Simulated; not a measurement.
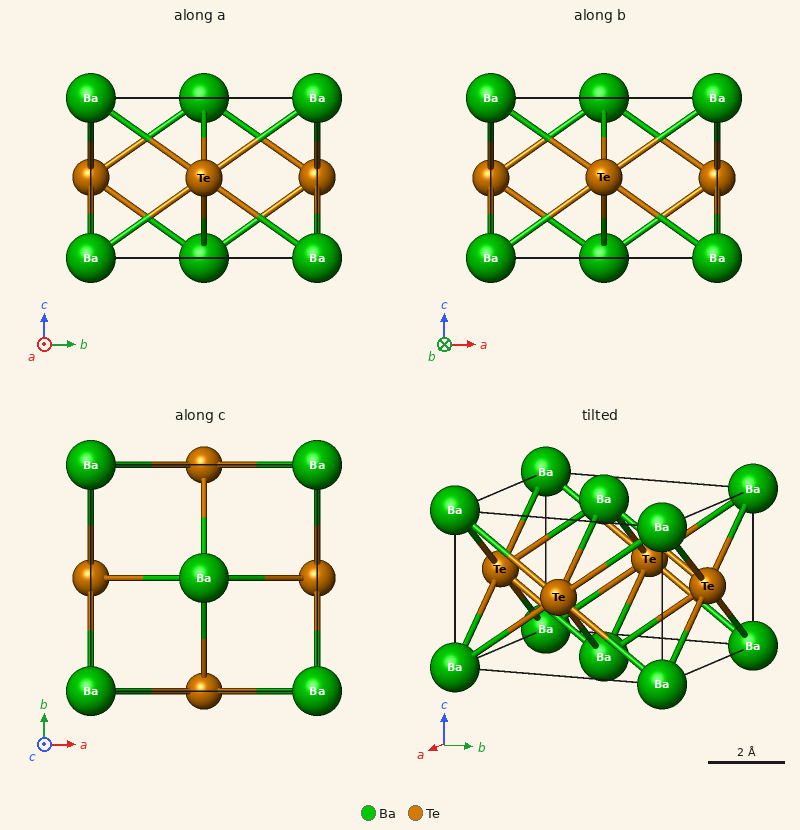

Ball-and-stick representation of a periodic structure, projected along the a axis, along the b axis, along the c axis and slightly off an axis. Thin lines show the unit cell, with boundary atoms drawn in all their periodic places.

Lattice parameters: a = 6.001 Å, b = 6.001 Å, c = 4.244 Å, α = 90.00°, β = 90.00°, γ = 90.00°. Put a along x and b in the xy plane.

### Put the structure into a POSCAR file, with free fractional coordinates to two decimals.

```
Ba Te
1.0
     6.001    0.000    0.000
     0.000    6.001    0.000
     0.000    0.000    4.244
Ba Te
2 2
Direct
  0.00 0.00 0.00
  0.50 0.50 0.00
  0.50 0.00 0.50
  0.00 0.50 0.50
```

The initial geometry was a structure type filled with these elements by a generator (whether the compound takes this form wasn't checked). The cell was then strained or its atoms displaced on purpose. A calculation with the program used it as input.

The PBE single point behind this (4 atoms in its input) needed 24 s of wall time on 2 threads of Arm Neoverse V2, with a peak memory of 0.56 GiB. The host was shared, so the time is rough. The program was a development build.
